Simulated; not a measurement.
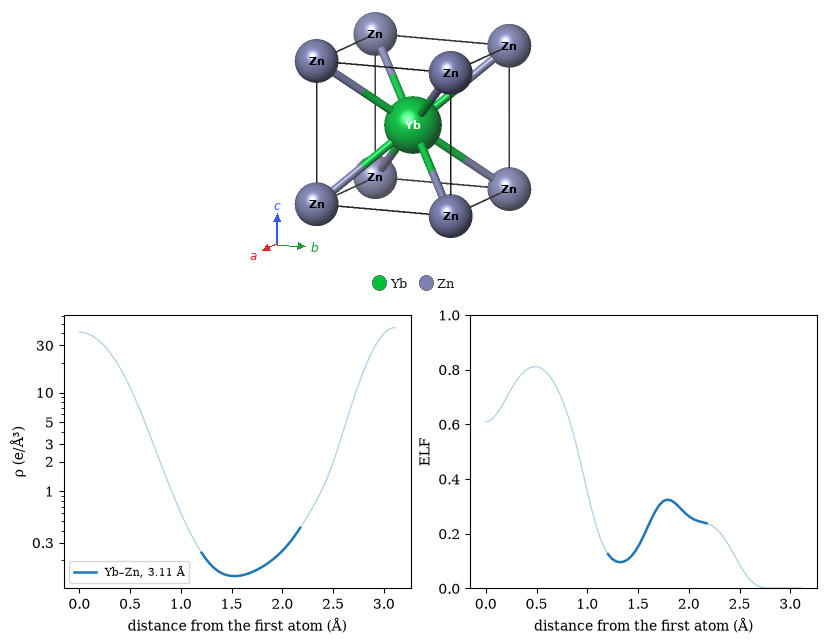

The picture shows: YbZn. Valence charge density (pseudo) and ELF along straight lines between neighbouring atoms. Thin, pale parts lie inside the atomic spheres. The structure is drawn too.

Space group Pm-3m; a generated structure, not necessarily the stable one; no Hubbard U on the f states.

Computed with DFT PBE, spin-orbit coupling, plane waves, PAW.

The density is the valence pseudo-density of a PAW calculation; it isn't the true density close to the nuclei.

Input file:

```
crystal:
  lattice:
    - [3.5882035584, 0.0, 0.0]
    - [0.0, 3.5882035584, 0.0]
    - [0.0, 0.0, 3.5882035584]
  atoms:
    - { symbol: Yb, position: [0.5, 0.5, 0.5] }
    - { symbol: Zn, position: [0.0, 0.0, 0.0] }
basis:
  ecutwfc: 420
kpoints:
  mp_grid: { grid: [12, 12, 12] }
  band_path:
    path:
      - [[0.0, 0.0, 0.0], [0.0, 0.5, 0.0], [0.5, 0.5, 0.0], [0.0, 0.0, 0.0], [0.5, 0.5, 0.5], [0.0, 0.5, 0.0]]
      - [[0.5, 0.5, 0.5], [0.5, 0.5, 0.0]]
    npoints: 10
hamiltonian:
  xc: pbe
scf:
  occupations: { method: gaussian, width: 0.1 }
output:
  forces: true
  stress: true
  eigenvalues: true
  populations: true
  dos: { projected: true, de: 0.02 }
  bader: false
  write_density: true
  write_potential: true
  elf: true
  volumetric_format: npy
magnetization:
  noncollinear: true
  spin_orbit: true
```

Run with:

```sh
dft run input.yaml --threads 1 --pin off --max-ram 2560MiB --backend cpu --events-out ev --progress --plain --runs-dir out
```

Below, planes, directions and counts refer to the conventional cell (a = 3.59 Å, b = 3.59 Å, c = 3.59 Å, α = 90.00°, β = 90.00°, γ = 90.00°).

What can be read from the curves?

Yb–Zn (3.11 Å): ρ is about 0.14 e/Å³ halfway; the ELF is about 0.20 at the midpoint; no localised pair shows between them.

Time and hardware: the PBE single point with spin-orbit coupling behind this (2 atoms in its input) took 54 s (wall time) on one thread of Intel Xeon at 2.7 GHz, with a peak memory of 0.66 GiB. The host was shared with other jobs. The program was a development build.
